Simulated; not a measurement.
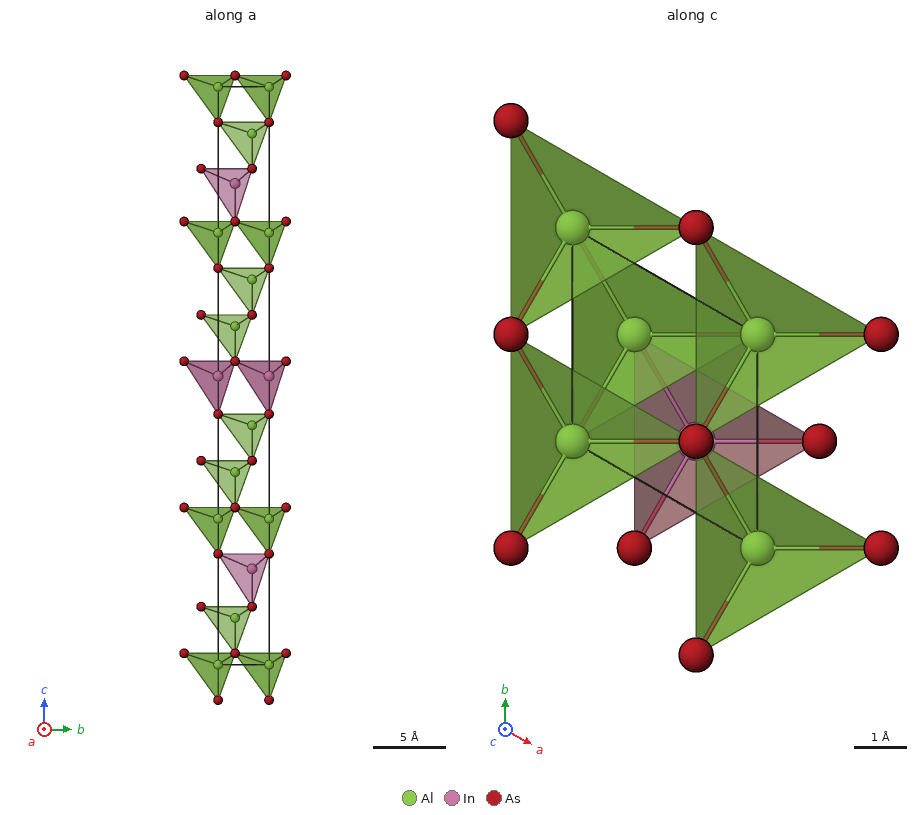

Polyhedral representation of a periodic structure, projected along the a axis and along the c axis. One conventional unit cell is framed, with atoms on its boundary repeated. Some atoms of the next cells are drawn as well.

Al3InAs4, space group R3m (No. 160), a = 4.13 Å, b = 4.13 Å, c = 40.52 Å, α = 90.00°, β = 90.00°, γ = 120.00°.

Method used: unnamed code, DFT, PBE, plane waves, PAW. It ran with 420 eV cutoff, k-points about 0.23 Å⁻¹ apart, Fermi-Dirac smearing of 0.02 eV, no spin polarisation.

Is the electronic structure metallic or gapped?

Answer. A semiconductor at this level, with a gap of 0.78 eV, direct.

Origin of the cell: a structure type filled with these elements by a generator (whether the compound takes this form wasn't checked). The geometry was optimised with the program, DFT, PBE, plane waves, PAW.

Time and hardware: the PBE relaxation behind this (8 atoms in its input) took 2.5 min of wall time on 2 threads of AMD EPYC 7R13 (Zen 3), with a peak memory of 0.99 GiB. The host was shared, and the program was a development build.
